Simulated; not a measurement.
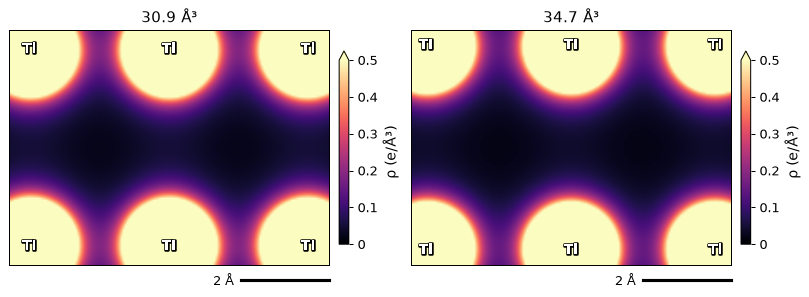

Tl. The valence pseudo-density of cells scaled evenly to different volumes (given per atom above each panel), on the (110) plane of each (indices in the axes of the cell below), at one length scale and on one colour scale.

A generated structure, not necessarily the stable one; computed without spin polarisation.

These are results of DFT, PBEsol, plane waves (420 eV) with PAW, scalar-relativistic, not measurements.

The density is the valence pseudo-density of a PAW calculation; it isn't the true density close to the nuclei.

The largest cell:

```cif
data_structure
_symmetry_space_group_name_H-M 'P 1'
_symmetry_Int_Tables_number 1
_cell_length_a 3.2603
_cell_length_b 3.2603
_cell_length_c 3.2603
_cell_angle_alpha 90.000
_cell_angle_beta 90.000
_cell_angle_gamma 90.000
_cell_volume 34.66
loop_
_atom_site_label
_atom_site_type_symbol
_atom_site_fract_x
_atom_site_fract_y
_atom_site_fract_z
_atom_site_occupancy
Tl1 Tl 0.00000 0.00000 0.00000 1
```

| volume (Å³/atom) | Tl–Tl contact in the plane (Å) | ρ at its midpoint (e/Å³) | 
| --- | --- | --- |
| 30.94 | 3.139 | 0.188 | 
| 33.42 | 3.221 | ? | 
| 34.66 | 3.260 | 0.153 | 

What values belong in the row with question marks?

Answer. Over the known rows ln ρ falls by 1.70 per Å of Tl–Tl distance (the line through the two), which gives 0.164 e/Å³ at 3.221 Å; the calculation gives 0.163 e/Å³.

Time and hardware: the run behind this took 1.6 s on 2 threads (processor not recorded). The program was a development build.
